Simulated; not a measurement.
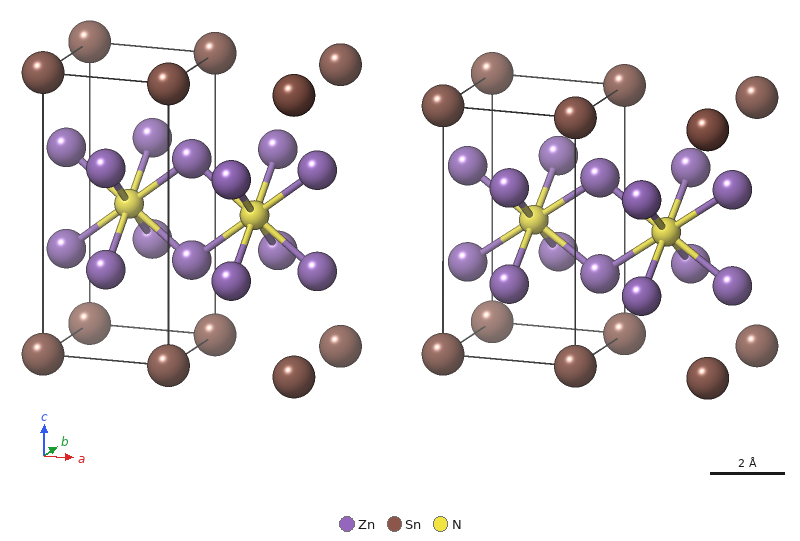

Two geometries of crystalline Zn4SnN (a generated structure, set up in P4/mmm), drawn at one scale. One is the start of a relaxation, the other its converged end. Style: ball-and-stick. Shown: the cell of the calculation, repeated 2 × 1 × 1 with one cell outlined, slightly off an axis.

The calculation used DFT PBE, scalar-relativistic, plane waves, PAW. Settings: plane-wave cutoff 420 eV; k-point mesh 10 × 10 × 6; occupations gaussian; smearing width 0.1 eV; no spin polarisation; cell and atoms relaxed; force threshold 0.01 eV/Å; at most 80 steps.

### Which one is relaxed?

The left one is the relaxed one. The largest moves relative to the cell, 0.11 Å, are those of Zn atoms. Sn and N stay in place. The drawn cell changes as follows: a = b 3.837 → 3.636 Å (−5.2 %), c 6.962 → 7.894 Å (+13.4 %); the volume changes by +1.8 %. Some distances before and after: N–Zn 2.345 → 2.306 Å. Bond angles that change, for instance: N–Zn–N 109.8° → 104.1°. The space group stays P4/mmm (No. 123). The energy falls by 22.1 meV per atom in 10 accepted moves (13 points after the start). The largest force component goes from 0.04 to 0.00058 eV/Å. The pressure goes from 0.10 to 0.01 GPa. The line search rejected the trial step at point 7 of the run, counted from 0. The SCF was repeated twice at an unchanged geometry on a basis and grid sized afresh for the cell, which shifted the energy by 2.4 meV per atom at most. Cost: 6 min on 1 thread of Intel(R) Xeon(R) Processor @ 2.70GHz (shared host), peak memory 0.6 GiB.

Limits of the set-up: without a dispersion correction the spacing of layers or molecules that only dispersion holds together is unreliable.
